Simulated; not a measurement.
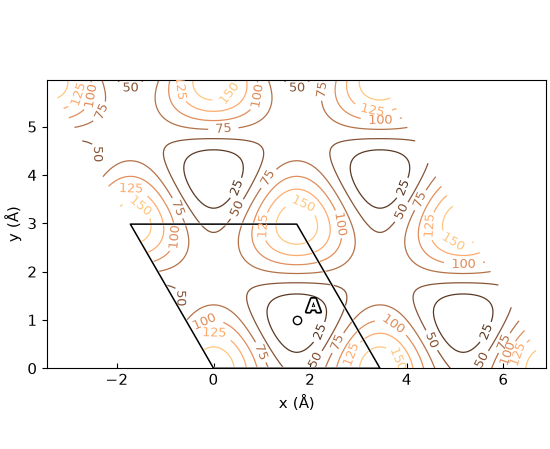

A bilayer of two Te₂Mo sheets of the 1T type (6 atoms in the cell). The upper layer of a bilayer is slid over the lower one; relaxed at each slide: nothing; the origin of the map has Te6 above Te2; the distance between the facing planes is held at 3.73 Å. Places are given modulo a cell vector. The map is drawn in real space over the plane of the slide. The scan uses a 6 × 6 grid; 10 points were computed and 26 follow by symmetry. Energies are in mJ/m², from the lowest grid point. At a held distance the lowest stacking need not be the one that binds best once the distance relaxes. Computed with DFT PBE+D3(BJ), scalar-relativistic, plane waves, PAW. Settings: cutoff 420 eV, k-mesh 12×12×1, gaussian smearing 0.1 eV, no spin polarisation.

The picture shows contour lines labelled in mJ/m² (none above 150), the outline of one cell of the 2 × 2 shown, the point A. Between grid points the surface is interpolated.

Find the lowest pass out of the well at A.

The easiest path leads from the well at (4/6, 2/6) of the cell vectors to its copy one period on. Its highest point lies about 58 mJ/m² above the bottom of the first well on the interpolated surface, at about (0.39, 0.77) of the cell vectors. This is the barrier on the constrained surface; relaxing the other coordinates would change it.

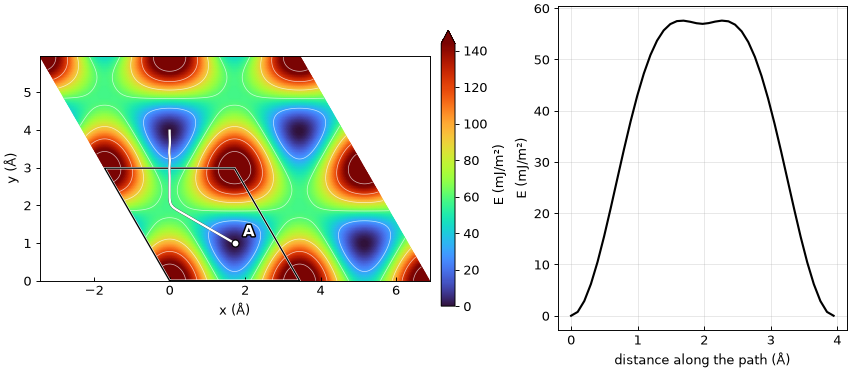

Drawn: a smooth colour map with a few white contour lines, a line along the lowest path, the outline of one cell of the 2 × 2 shown, one colour for all values above the top of the scale, the energy along the path at the right. Between grid points the surface is interpolated.

PAW datasets: the set soft_1.

Cost: the run behind this (6 atoms in its input) took 5.2 min (wall time) on one thread of Intel Xeon 6975P-C (Granite Rapids). Launch command: `dft run input.yaml --threads 1 --pin off --max-ram 3072MiB --backend cpu --events-out ev --progress --plain --runs-dir out`. The host was shared with other jobs. The program was a development build.
